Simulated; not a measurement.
## A series of single points on Ni

System: Ni (P6₃/mmc, 2 atoms in the cell).
Method: DFT, PBEsol, plane waves (420 eV) with PAW, scalar-relativistic, spin-polarised.

The 5 runs differ only in the geometry, by an even scaling of the cell at fixed fractional positions.

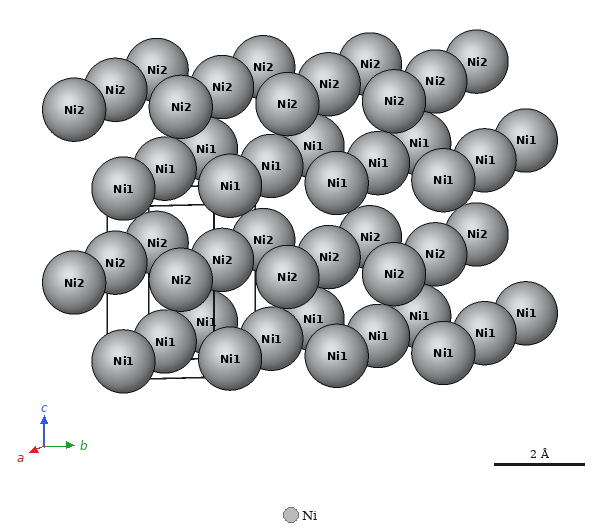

Figure 1. The structure of run 3 (spheres-only view of the cell of the calculation, repeated 3 × 4 × 2, seen slightly off an axis; atoms are numbered from 1 in the order of the input).

## Input of run 3
```yaml
crystal:
  lattice:
    - [2.4144713899, 0.0, 0.0]
    - [-1.2072356949, 2.0909935604, 0.0]
    - [0.0, 0.0, 3.960131736]
  atoms:
    - { symbol: Ni, position: [0.3333333333, 0.6666666667, 0.25], spin: 0.671 }
    - { symbol: Ni, position: [0.6666666667, 0.3333333333, 0.75], spin: 0.671 }
hamiltonian:
  xc: pbesol
  pseudopotentials:
    kind: paw
    paw:
      Ni: "pseudopotentials/Ni.paw"
basis:
  ecutwfc: 420
  fft_grid_basis: typed
kpoints:
  mp_grid: { grid: [17, 17, 9], shift: [0, 0, 0] }
magnetization:
  spin_polarized: true
scf:
  occupations: { method: fermi_dirac, width: 0.05 }
  lower_state_search: "off"
output:
  stress: true
```

Run 2 differs from it as follows:
```diff
-    - [2.4144713899, 0.0, 0.0]
-    - [-1.2072356949, 2.0909935604, 0.0]
-    - [0.0, 0.0, 3.960131736]
+    - [2.3804602202, 0.0, 0.0]
+    - [-1.1902301101, 2.0615390234, 0.0]
+    - [0.0, 0.0, 3.9043478021]
```

## Results, with one run withheld

```tsv
run	volume per atom (Å³)	free energy per atom, from the lowest run given (meV)	pressure (GPa)
1	9.164	124.75	39.83
2	9.580	?	?
3	9.997	0.00	10.43
4	11.246	27.11	−14.50
5	11.663	71.69	−19.59
```

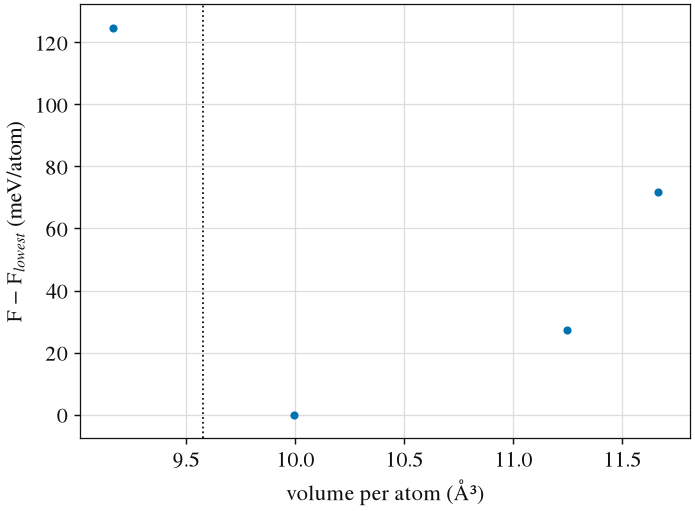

Figure 2. Free energy per atom of the runs given; the dotted line marks run 2.

Fit the runs given and predict run 2.

A quadratic polynomial in V^(−2/3) (the Birch–Murnaghan form), fitted to the 4 runs given, misses them by at most 0.99 meV per atom. With x = V^(−2/3) − 0.20938 Å⁻², it reads F = −13.759 − 14.461 x + 3.8498e+05 x² (meV per atom). At run 2 it gives 44.45 meV per atom, and the run itself gives 43.36. The slope of the fit gives a pressure −dF/dV of 23.40 GPa there, and the run prints 23.43 GPa. The fit has its minimum at 10.436 Å³ per atom, where V d²F/dV² gives 230 GPa. Cell shape and fractional positions are held, so this is the stiffness under even scaling; the relaxed bulk modulus wasn't computed.

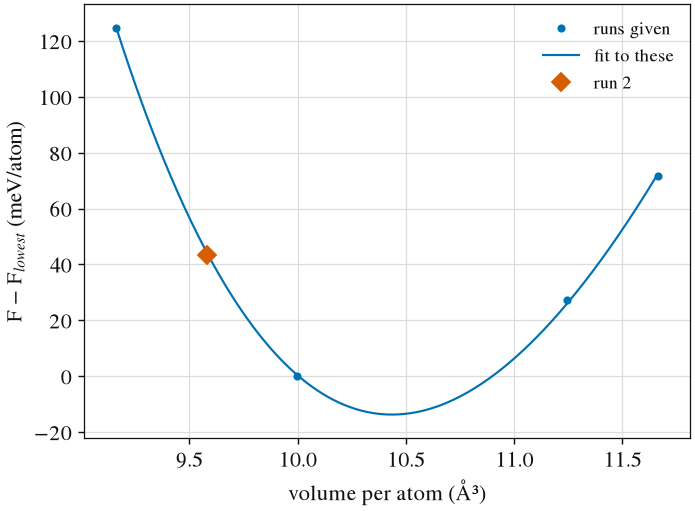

Figure 3. The fit and the withheld run.

## Output, shortened to warnings, some set-up lines, iterations and results (run 2)
```
Warning: [file] the record states the generating functional pbe (its physics header spells it `PBE`), which answers neither for hamiltonian.xc's functional nor for the pbesol family's — results may be inconsistent (PPs are generated against a specific XC)
Basis set: ecut = 420 eV, 373 PW (Γ)
Symmetry: 24 space group operations
k-points: 165 of 2601
Initial density: superposition of atomic densities (chi_scale 0.1, normalization cell)
[...]
SCF iter   1: F=—  HF=-11609.779253 eV  |F-HF|=—  |Δ(HF+E_count)|=         —  Δρ=2.30e-2 (↑7.23e-3 ↓2.30e-2)  dr2=6.82e-2  dr2_m=2.54e-2  M=1.218 μB ∫|m|=1.259 μB  β_m=0.30  …
SCF iter   2: F=—  HF=-11609.767141 eV  |F-HF|=—  |Δ(HF+E_count)|=   1.21e-2  Δρ=1.21e-2 (↑1.21e-2 ↓8.87e-3)  dr2=9.03e-3  dr2_m=1.38e-2  M=1.202 μB ∫|m|=1.262 μB  β_m=0.30  …
SCF iter   3: F=—  HF=-11609.777540 eV  |F-HF|=—  |Δ(HF+E_count)|=   1.04e-2  Δρ=1.05e-2 (↑1.05e-2 ↓6.11e-3)  dr2=5.26e-3  dr2_m=9.26e-3  M=1.201 μB ∫|m|=1.277 μB  β_m=1.00  …
SCF iter   4: F=—  HF=-11609.790938 eV  |F-HF|=—  |Δ(HF+E_count)|=   1.34e-2  Δρ=3.85e-3 (↑3.85e-3 ↓5.19e-4)  dr2=1.64e-3  dr2_m=6.52e-4  M=1.192 μB ∫|m|=1.303 μB  β_m=1.00  …
SCF iter   5: F=—  HF=-11609.793019 eV  |F-HF|=—  |Δ(HF+E_count)|=   2.08e-3  Δρ=2.53e-3 (↑2.53e-3 ↓4.51e-4)  dr2=8.56e-4  dr2_m=2.26e-4  M=1.196 μB ∫|m|=1.317 μB  β_m=1.00  …
[... 6 lines ...]
SCF iter  12: F=—  HF=-11609.797254 eV  |F-HF|=—  |Δ(HF+E_count)|=   2.48e-4  Δρ=5.83e-4 (↑5.83e-4 ↓3.67e-4)  dr2=4.77e-6  dr2_m=3.95e-5  M=1.227 μB ∫|m|=1.360 μB  β_m=0.81  …
SCF iter  13: F=—  HF=-11609.797318 eV  |F-HF|=—  |Δ(HF+E_count)|=   6.41e-5  Δρ=9.33e-4 (↑5.92e-4 ↓9.33e-4)  dr2=2.31e-4  dr2_m=5.56e-6  M=1.232 μB ∫|m|=1.367 μB  β_m=0.53  …
SCF iter  14: F=-11609.797265 eV  HF=-11609.797265 eV  |F-HF|=2.08e-8  |Δ(HF+E_count)|=   5.31e-5  Δρ=1.40e-5 (↑1.23e-5 ↓1.40e-5)  dr2=8.05e-9  dr2_m=2.45e-8  M=1.231 μB …
SCF iter  15: F=-11609.797265 eV  HF=-11609.797265 eV  |F-HF|=2.06e-9  |Δ(HF+E_count)|=   2.46e-8  Δρ=5.26e-6 (↑3.60e-6 ↓5.26e-6)  dr2=1.14e-9  dr2_m=2.63e-9  M=1.231 μB …
SCF 1 converged in 15 iterations: F = -11609.797265 eV  dr2 = 1.14e-9
SCF converged after 15 iterations
Magnetization: 1.2310 μB (18.6155 up, 17.3845 down)
Absolute magnetization: 1.3679 μB (∫|ρ↑−ρ↓|, with the PAW one-centre terms)
Spin contamination: 0.0090 ħ² per cell (⟨S²⟩ above its minimum at these occupations)
Per-site moments (μB) at R_I (Å): [(0.6456493208536463, 0.9819398408345245), (0.6456493208536455, 0.9819398408345245)]
Free energy (F): -11609.797265 eV
Harris-Foulkes:  -11609.797265 eV  (|F-HF|=2.06e-9)
Internal energy: -11609.766225 eV  (E = F + TS)
E sigma→0 (E₀):  -11609.781745 eV
Entropy (-TS):   -0.031040 eV (-15.520 meV/atom)
Fermi energy:    21.122923 eV
--- Per-component energies (eV) ---
  E_band       = -471.085923
  E_kinetic    = 570.375293
  E_local      = -6447.774770  (includes V_loc(G=0)·N_el)
  E_nonlocal   = 1270.877633
  E_hartree    = 2699.666122
  E_xc         = -171.650110
  E_vxc        = -222.239236  (∫ρ·V_xc dr)
  E_paw        = -3187.187619  (= ΣΔE_a)
  E_vpaw       = -1041.655085  (= ΣTr[D̂ρ^β])
  E_aug_tail   = 0.001095  (compensation charges beyond the density's cutoff)
  E_ewald      = -6344.468447
  E_core_change = 0.394578  (= ΣΔE_core)
  E_smearing   = -0.031040  (= −TS)
  E_closure    = -0.000000  (closes the sum)
  Σ components = -11609.797265   (vs F -11609.797265, Δ=0.00e0)
--- Stress (GPa, compression-positive) ---
       23.426158       0.000000      -0.000000
        0.000000      23.426158      -0.000000
       -0.000000      -0.000000      23.430734
  P = ⅓ Tr σ = 23.4277 GPa (234.277 kbar)
```

Warnings of the run: the PAW datasets were made with another functional.

Cost: 5 timed runs behind this (PBEsol equation of state; inputs of 2 atoms) needed 6.5 to 7.3 s of wall time each (median 6.9 s), on 2 threads (processor not recorded). The program was a development build.
